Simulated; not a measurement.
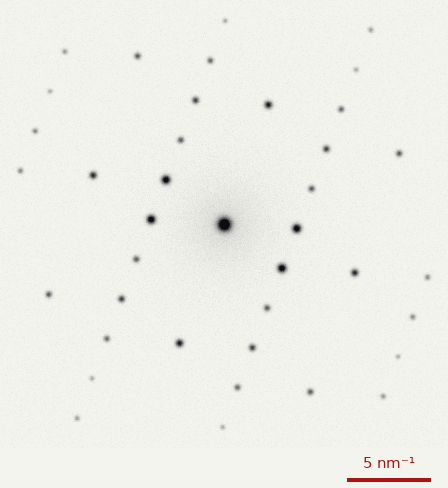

Kinematic zone-axis pattern, calculated for 200 keV electrons with B = 0.8 Å².

It belongs to Al, space group P6/mmm (No. 191), a = 4.52 Å, c = 2.80 Å (hexagonal axes). Structure: the geometry relaxed with DFT, LDA (PW92), plane waves (420 eV) with PAW, scalar-relativistic; the starting structure was generated, so it need not be a known form of this composition.

```
Al
1.0
     4.51880    0.00000    0.00000
    -2.25940    3.91340    0.00000
     0.00000    0.00000    2.79585
Al
3
Direct
  0.00000 0.00000 0.00000
  0.33333 0.66667 0.50000
  0.66667 0.33333 0.50000
```

**Determine the zone axis from the geometry of the pattern.**

The spots form a centred rectangular net whose two shortest vectors correspond to d = 3.91 Å and 2.27 Å, 73.1° apart. They index as 0 1 0 (itself too weak to see) and 1 0 -1, so the zone axis is ±[101] (or an equivalent direction of <101>).

**Which reflections of this zone are missing, and why?**

Reflections such as 0 1 0, 0 2 0, 2 -2 -2 are allowed by the space group alone, but for these atoms absent or too weak to see.

Cost: the run behind this (3 atoms in its input) needed 3 s of wall time on 2 threads (processor not recorded). The program was a development build.
